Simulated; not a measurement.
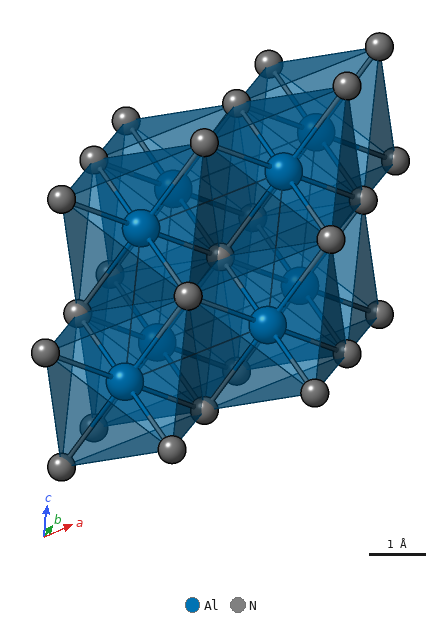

Figure 1. The structure (polyhedral view of the reduced cell, seen slightly off an axis; polyhedra are completed across the faces of the cell). An atom can appear more than once, as a periodic image.

Band-structure calculation, with input and output: AlN

AlN (R-3m, 2 atoms in the cell), computed with DFT, r2SCAN, plane waves, PAW, no spin polarisation.

The structure was built on a prototype by a generator. The geometry comes from this level: r2SCAN (a point of a series of strains). It belongs to a series of runs on one base structure; here: epitaxial_111 strain -1.0%.

### The input
```yaml
crystal:
  lattice:
    - [0.0153903006, 2.0140700682, 2.0140700682]
    - [2.0140700682, 0.0153903006, 2.0140700682]
    - [2.0140700682, 2.0140700682, 0.0153903006]
  atoms:
    - { symbol: Al, position: [0.0, 0.0, 0.0] }
    - { symbol: "N", position: [0.5, 0.5, 0.5] }
kpoints:
  mp_grid: { grid: [10, 10, 10] }
  band_path:
    path:
      - [0.0, 0.0, 0.0]
      - [0.5, 0.0, 0.5]
      - [0.625, 0.25, 0.625]
      - [0.375, 0.375, 0.75]
      - [0.5, 0.5, 0.5]
      - [0.5, 0.25, 0.75]
      - [0.0, 0.5, 0.5]
    npoints: 1
hamiltonian:
  xc: r2scan
scf:
  occupations: { method: fixed }
  n_extra_bands: 4
output:
  forces: true
  stress: true
  eigenvalues: true
  write_density: true
  write_potential: true
  elf: true
  volumetric_format: npy
```

Launched with:
```bash
dft run input.yaml --threads 2 --pin off --max-ram 29491MiB --backend cpu --events-out ev --progress --plain --runs-dir out
```

### Output
```
scf.n_extra_bands = 4 over 4 filled bands (N_el = 8.0): the run solves 8 bands
Engine: dft, x86_64-unknown-linux-gnu
Pseudopotentials: kind: paw
Pseudopotential: Al, paw, valence charge 3, recommended cutoff 500 eV (meta_gga), Al.paw
Pseudopotential: N, paw, valence charge 5, recommended cutoff 500 eV (meta_gga), N.paw
Functional definition: r2SCAN
  parameter k0 = 0.174
  parameter k1 = 0.065
  parameter a1 = 4.9479
  exchange = r2scan_x(k0 = k0, k1 = k1, a1 = a1)
  correlation = r2scan_c
Crystal: 2 atoms, lattice volume = 16.153 Å³
Basis set: ecut = 500 eV, 411 PW (Γ), exchange–correlation on 96×96×96 points (64 copies of the dense FFT grid, shifted against one another)
Bands: 8, of which v1, the nominal top of the filled ones, is band 4 counted from 1 (3 counted from 0)
Symmetry: 12 space group operations
Space group: R-3m (ITA 166), of the structure as read, at distance tolerance 2.5e-5 Å
k-points: 116 of 1000
Non-local potential: Al, projectors of the file, l = 0: 2, l = 1: 2, l = 2: 1
Non-local potential: N, projectors of the file, l = 0: 2, l = 1: 2, l = 2: 1
PAW form: soft (Blöchl's): semilocal exchange-correlation on the pseudo side does not see the compensation charge
PAW frozen core: Al, regenerated for the run's functional (the file was generated under x = pbe(κ = 0.804, μ = 0.2195149727645171), c = pbe(β = 0.06672455060314922))
PAW frozen core: N, regenerated for the run's functional (the file was generated under x = pbe(κ = 0.804, μ = 0.2195149727645171), c = pbe(β = 0.06672455060314922))
PAW one-centre angular grid: Al, 302 points (default); XC on 160 Gauss nodes
PAW one-centre angular grid: N, 302 points (default); XC on 160 Gauss nodes
Initial density: superposition of atomic densities (neutral atoms: chi_scale 0, normalization atom), corrected by the library's trained network
Initial wavefunctions: pseudopotential atomic-orbital guess
Functional: x = r2scan, c = r2scan; τ floored in thin density (d = 2e-4 eV/Å³)
SCF iter   1: F=—  HF=-928.003432 eV  |F-HF|=—  |Δ(HF+E_count)|=         —  Δρ=7.31e-3  dr2=8.48e-3  dr2_τ=1.76e-1  ethr=1.77e-3  ⟨swp⟩=4.2  Hψ=5608  notcnv=0  defer=186
preconditioner: auto → none  [insulator: Δε(μ)=5.531 eV  Ē_g=18.380 eV  n_scr=0 (ndim 8)  ℏωp=26.1 eV  f_vac=0.000  ε∞_Penn≈3.0]
SCF iter   2: F=—  HF=-928.139979 eV  |F-HF|=—  |Δ(HF+E_count)|=   1.37e-1  Δρ=5.49e-3  dr2=3.02e-3  dr2_τ=8.67e-5  ethr=1.06e-4  ⟨swp⟩=2.9  Hψ=2711  notcnv=0  defer=223
SCF iter   3: F=—  HF=-928.140505 eV  |F-HF|=—  |Δ(HF+E_count)|=   5.26e-4  Δρ=1.55e-3  dr2=4.08e-4  dr2_τ=1.47e-5  ethr=3.77e-5  ⟨swp⟩=2.5  Hψ=1693  notcnv=0  defer=230
SCF iter   4: F=—  HF=-928.140515 eV  |F-HF|=—  |Δ(HF+E_count)|=   9.87e-6  Δρ=4.03e-4  dr2=2.80e-5  dr2_τ=4.95e-6  ethr=5.10e-6  ⟨swp⟩=2.2  Hψ=1633  notcnv=0  defer=230
SCF iter   5: F=—  HF=-928.140512 eV  |F-HF|=—  |Δ(HF+E_count)|=   2.15e-6  Δρ=1.09e-4  dr2=2.03e-6  dr2_τ=2.61e-8  ethr=3.51e-7  ⟨swp⟩=2.3  Hψ=1331  notcnv=0  defer=69
SCF iter   6: F=-928.140512 eV  HF=-928.140512 eV  |F-HF|=4.48e-8  |Δ(HF+E_count)|=   1.49e-7  Δρ=2.35e-5  dr2=9.37e-8  dr2_τ=1.13e-9  ethr=1.25e-9  ⟨swp⟩=7.5  Hψ=6628  notcnv=0
SCF 1 converged in 6 iterations: F = -928.140512 eV  dr2 = 9.37e-8
  greatest PAW one-centre occupation: 0.793 electrons in one spin orbital (limit 2), on the N atom at site 1 (counted from 0), in its partial waves of l = 0
NSCF: frozen V_eff on 7 k-points
SCF converged after 6 iterations
Free energy (F): -928.140512 eV
Harris-Foulkes:  -928.140512 eV  (|F-HF|=4.48e-8)
Internal energy: -928.140512 eV  (E = F + TS)
E sigma→0 (E₀):  -928.140512 eV
Fermi energy:    11.420063 eV
--- Per-component energies (eV) ---
  E_band       = 37.009106
  E_kinetic    = 165.332482
  E_local      = -167.782382  (includes V_loc(G=0)·N_el)
  E_nonlocal   = 53.230533
  E_hartree    = 62.394159
  E_xc         = -100.568821
  E_vxc        = -121.625732  (∫ρ·V_xc dr)
  E_paw        = -602.297059  (= ΣΔE_a)
  E_vpaw       = -23.396741  (= ΣTr[D̂ρ^β])
  E_aug_tail   = 0.000019  (compensation charges beyond the density's cutoff)
  E_vtau       = 6.467027  (kinetic-family band-sum trace: ∫τ·v_τ [+ j·A + Jᵃ·Aᵃ] dr)
  E_ewald      = -338.359771
  E_core_change = -0.089673  (= ΣΔE_core)
  E_smearing   = -0.000000  (= −TS)
  E_closure    = 0.000000  (closes the sum)
  Σ components = -928.140512   (vs F -928.140512, Δ=0.00e0)
--- Forces (eV/Å), atoms counted from 1 ---
  atom   1  Al     0.00000000    -0.00000000     0.00000000
  atom   2  N      0.00000000    -0.00000000    -0.00000000
  max |Σ_I F_I| component: 5.78e-30 eV/Å
--- Stress (GPa, compression-positive) ---
        5.355318      -2.691723      -2.691723
       -2.691723       5.355318      -2.691723
       -2.691723      -2.691723       5.355318
  P = ⅓ Tr σ = 5.3553 GPa (53.553 kbar)
--- Band table (eV; the first three rows and the last of 116) ---
  k-point 0: bands = ["-7.2375", "11.2514", "11.4201", "11.4201", "18.1677", "24.1294", "24.4830", "24.4830"]
  k-point 1: bands = ["-7.0236", "10.3666", "11.1387", "11.2817", "18.7784", "23.5994", "24.5191", "24.8062"]
  k-point 2: bands = ["-6.4029", "8.1451", "10.8120", "10.9460", "19.3383", "23.2840", "24.8822", "25.0590"]
  k-point 115: bands = ["-3.9777", "2.6948", "10.2593", "10.2593", "18.5943", "23.6819", "23.6819", "26.2105"]
```

### File rho_z.tsv
```
# z_ang	rho[e/angstrom^3]
# format = dft-planar-average/11
# lattice	0.015390301	2.014070068	2.014070068
# lattice	2.014070068	0.015390301	2.014070068
# lattice	2.014070068	2.014070068	0.015390301
# sites	2
# site	13	0.000000000	0.000000000	0.000000000
# site	7	2.021765219	2.021765219	2.021765219
0.000000	1.978056e-1
0.118682	2.046333e-1
0.237364	2.252406e-1
0.356046	2.601583e-1
0.474728	3.101139e-1
0.593410	3.755442e-1
0.712092	4.563481e-1
0.830774	5.500254e-1
0.949456	6.483022e-1
1.068138	7.374245e-1
1.186819	8.044947e-1
1.305501	8.438399e-1
1.424183	8.564467e-1
1.542865	8.438399e-1
1.661547	8.044947e-1
1.780229	7.374245e-1
1.898911	6.483022e-1
2.017593	5.500254e-1
2.136275	4.563481e-1
2.254957	3.755442e-1
2.373639	3.101139e-1
2.492321	2.601583e-1
2.611003	2.252406e-1
2.729685	2.046333e-1
```

### File v_z.tsv
```
# z_ang	v_es[eV]	v_tot[eV]
# format = dft-planar-average/11
# xc	r2scan
# density_cutoff_ev	2000
# datasets	Al=:simpson_from_first_knot:soft:shift=0	N=:simpson_from_first_knot:soft:shift=0
# lattice	0.015390301	2.014070068	2.014070068
# lattice	2.014070068	0.015390301	2.014070068
# lattice	2.014070068	2.014070068	0.015390301
# sites	2
# site	13	0.000000000	0.000000000	0.000000000
# site	7	2.021765219	2.021765219	2.021765219
0.000000	5.200323e0	-5.698180e0
0.118682	5.214759e0	-5.759000e0
0.237364	5.248370e0	-5.930481e0
0.356046	5.316263e0	-6.108195e0
0.474728	5.392470e0	-6.286113e0
0.593410	5.308110e0	-6.738938e0
0.712092	4.987397e0	-7.553880e0
0.830774	4.507734e0	-8.555859e0
0.949456	3.950316e0	-9.606593e0
1.068138	3.358057e0	-1.056847e1
1.186819	2.790915e0	-1.133450e1
1.305501	2.361096e0	-1.189261e1
1.424183	2.197289e0	-1.212033e1
1.542865	2.361096e0	-1.189261e1
1.661547	2.790915e0	-1.133450e1
1.780229	3.358057e0	-1.056847e1
1.898911	3.950316e0	-9.606593e0
2.017593	4.507734e0	-8.555859e0
2.136275	4.987397e0	-7.553880e0
2.254957	5.308110e0	-6.738938e0
2.373639	5.392470e0	-6.286113e0
2.492321	5.316263e0	-6.108195e0
2.611003	5.248370e0	-5.930481e0
2.729685	5.214759e0	-5.759000e0
```

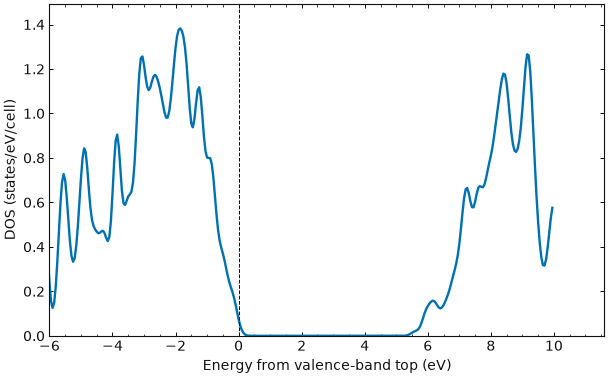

Figure 2. Density of states (the curve is built from the levels of the k mesh with Gaussians 0.3 eV wide, which also blur the band edges), with energies from the valence-band top. There is a gap of 5.60 eV on the k-point mesh. Small ripples come from the finite k-point mesh.

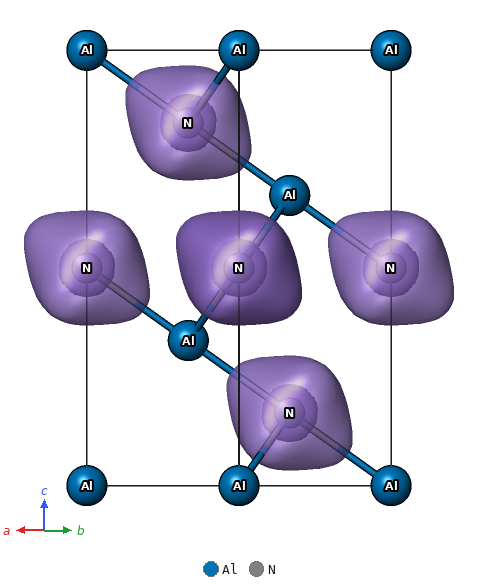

Figure 3. Isosurface of the electron localisation function at 0.7 (purple), seen along [110]. Core shells and regions of very low density are left out. Sticks mark near contacts. The outline is the cell set on symmetry axes. Profiles from the grid: Al–N (2.01 Å): the ELF is about 0.80 at the midpoint. The plotted fields are those of the smooth pseudo-waves, so they aren't physical inside the PAW spheres.

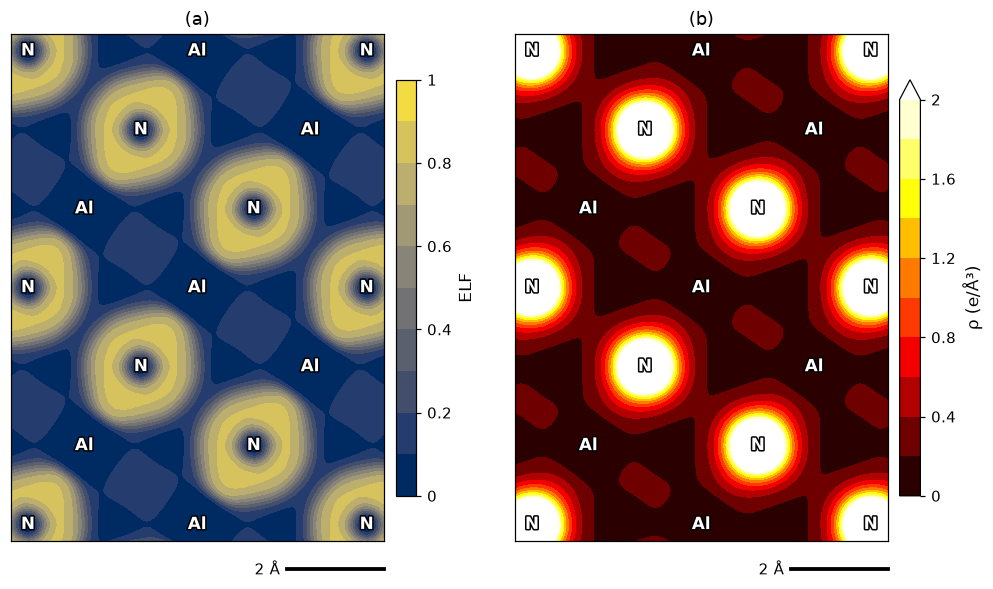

Figure 4. (a) ELF; (b) valence electron density on the (110) plane of the conventional cell. The section cuts through Al and N sites. Al–N (2.01 Å): ρ at the midpoint is about 0.55 e/Å³; the ELF is about 0.80 at the midpoint. Away from the nuclei the density in this plane falls to 0.11 e/Å³ at its lowest.

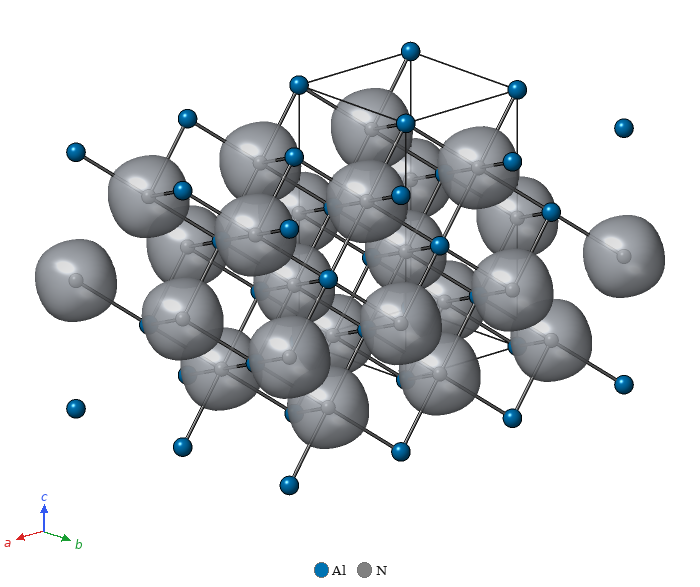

Figure 5. Isosurface of the valence pseudo-density at 0.6 e/Å³ (grey), seen at an oblique angle. Sticks mark near contacts. The outline is the cell set on symmetry axes. At this value the density breaks into separate islands; it holds about 60 % of the electrons treated as valence. It is pinched off along the Al–N (2.01 Å) contacts. On the grid the lowest density along these lines, outside the cores, is 0.45 e/Å³ (Al–N, 2.01 Å).

### Summary

| quantity | value |
| --- | --- |
| outcome | converged |
| space group (tolerance 0.01 Å) | R-3m (166) |
| electrons treated | 8 |
| free energy | −928.1405 eV |
| Fermi energy | 11.420 eV |
| gap on the k-point mesh | 5.60 eV |
| pressure | 5.36 GPa |
| largest force (length of the vector) | under 0.001 eV/Å |
| hardware | 2 threads of AMD EPYC (Zen 3), 1656 GiB of memory available, shared host |
| wall time | 1.6 s (CPU time 2.9 s) |
| peak memory | 0.46 GiB |

The cell is under a pressure of 5.4 GPa at this level, so it is not at its volume of zero pressure.
